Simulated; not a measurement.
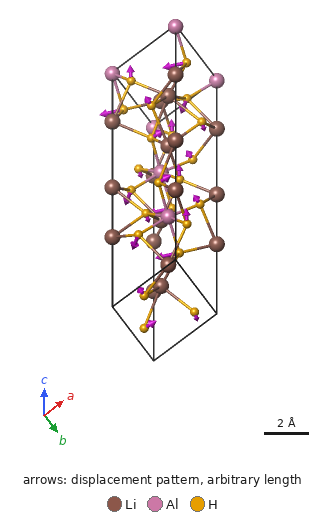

One vibrational mode of a crystal of Li₃AlH₆ (a generated structure) at the zone centre. The purple arrows give the relative displacements of the atoms. Style: ball-and-stick. Shown: the conventional cell (3 times the calculation's cell), from a free direction. Lengths and directions refer to the drawn axes.

These are results of DFT PBE, scalar-relativistic, plane waves, PAW, not measurements.

Input file:
```yaml
crystal:
  lattice:
    - [2.3894901424, 1.379572777, 4.2929423022]
    - [-2.3894901424, 1.379572777, 4.2929423022]
    - [0.0, -2.7591455539, 4.2929423022]
  atoms:
    - { symbol: Li, position: [0.2113442072, 0.2113442072, 0.2113442072] }
    - { symbol: Li, position: [0.7033192533, 0.7033192533, 0.7033192533] }
    - { symbol: Li, position: [0.4913491626, 0.4913491626, 0.4913491626] }
    - { symbol: Al, position: [0.0066731531, 0.0066731531, 0.0066731531] }
    - { symbol: H, position: [0.3758040908, 0.8025842787, 0.1023880695] }
    - { symbol: H, position: [0.8972401055, 0.6460812868, 0.263067135] }
    - { symbol: H, position: [0.6460812868, 0.263067135, 0.8972401055] }
    - { symbol: H, position: [0.8025842787, 0.1023880695, 0.3758040908] }
    - { symbol: H, position: [0.263067135, 0.8972401055, 0.6460812868] }
    - { symbol: H, position: [0.1023880695, 0.3758040908, 0.8025842787] }
basis:
  ecutwfc: 420
kpoints:
  mp_grid: { grid: [6, 6, 6] }
hamiltonian:
  xc: pbe
scf:
  occupations: { method: fixed }
output:
  eigenvalues: true
phonons:
  method: dfpt
  dielectric: true
  rigid_motions: translations
  eigenvectors: true
```

Launched with:
```bash
dft run input.yaml --threads 1 --pin off --max-ram 2048MiB --backend cpu --events-out ev --progress --plain --runs-dir out
```

Frequencies are those without the non-analytic (LO–TO) term.

**Describe the mode and give its frequency.**

This is the E mode (doubly degenerate; one member of the set is drawn) at 1039 cm⁻¹, optical level 12 of 17, counted from below (close levels taken together), infrared- and Raman-active by symmetry. The Li and Al atoms hardly move; the kinetic energy is shared as H 98 %, Al 1 %, Li 1 %. Its infrared intensity is 20 (D/Å)²/amu for the set.

Time and hardware: the PBE phonon run behind this needed 7.4 min of wall time on one thread of Arm Neoverse N1, with a peak memory of 0.9 GiB. The host was shared, and the program was a development build.
